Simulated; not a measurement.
System: SnS₂, space group R-3m (No. 166), 3 atoms in the primitive cell, relaxed with r2SCAN+rVV10; a = 3.661 Å, c = 18.053 Å (hexagonal axes). Starting point: PBE, built-in PAW set, no spin polarisation, no spin-orbit coupling, 4×4×4 k mesh, 420 eV cutoff, fixed occupations. Many-body step: G0W0 with empty bands 113, screening cutoff 80 eV and frequency treatment contour deformation.

In PBE the smallest gap over these k points is 1.20 eV, with direct gaps of 1.29 eV at F, 1.99 eV at Γ and 2.36 eV at L.

> What does G0W0 give?

Over the k points that were corrected, the smallest gap goes from 1.20 eV in PBE (Γ to F) to 2.00 eV in G0W0 (Γ to F), a change of +0.80 eV (+66 %). Counted from the valence top, the lowest empty level moves by +0.80 eV at F, +0.87 eV at Γ and +0.89 eV at L; over the 13 points that were corrected the shifts run from +0.80 to +1.00 eV: a spread of 0.20 eV on a mean of 0.92 eV, so one scissor shift describes this level only roughly. The quasiparticle weight (renormalisation factor) lies between 0.73 and 0.79 for the top filled and first empty levels.

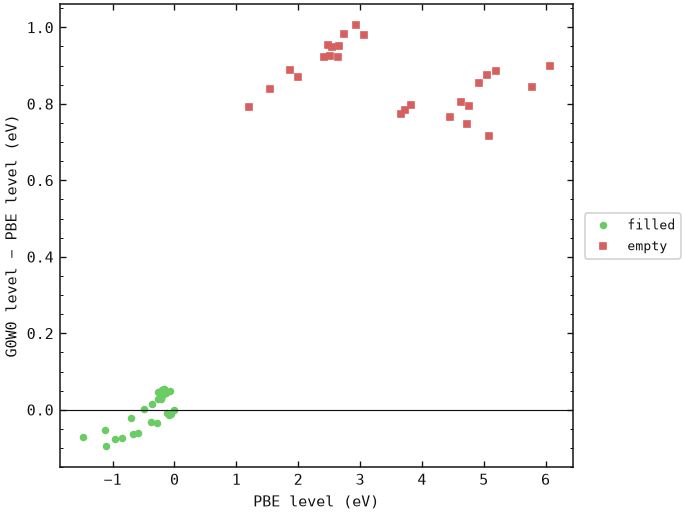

Change of each level from PBE to G0W0 against its PBE energy, both sets counted from their own valence top.

| k point | PBE direct gap (eV) | G0W0 direct gap (eV) |
| --- | --- | --- |
| F | 1.29 | 2.10 |
| Γ | 1.99 | 2.86 |
| L | 2.36 | 3.24 |

The k mesh is coarse (spacing up to 0.50 Å⁻¹), so the values aren't converged. Spin-orbit coupling is left out, which matters for Sn. The usual form of SnS2 is the layered CdI2 type. Bands, cutoffs and mesh are finite, so these values aren't at the basis limit.

Cost: the run behind this (3 atoms in its input) took 81 s (wall time) on 2 threads of Arm Neoverse N1, with a peak memory of 0.45 GiB. Command: `dft run input.yaml --threads 2 --pin off --max-ram 3686MiB --backend cpu --events-out ev --progress --plain --runs-dir out`. The host was shared, and the program was a development build.
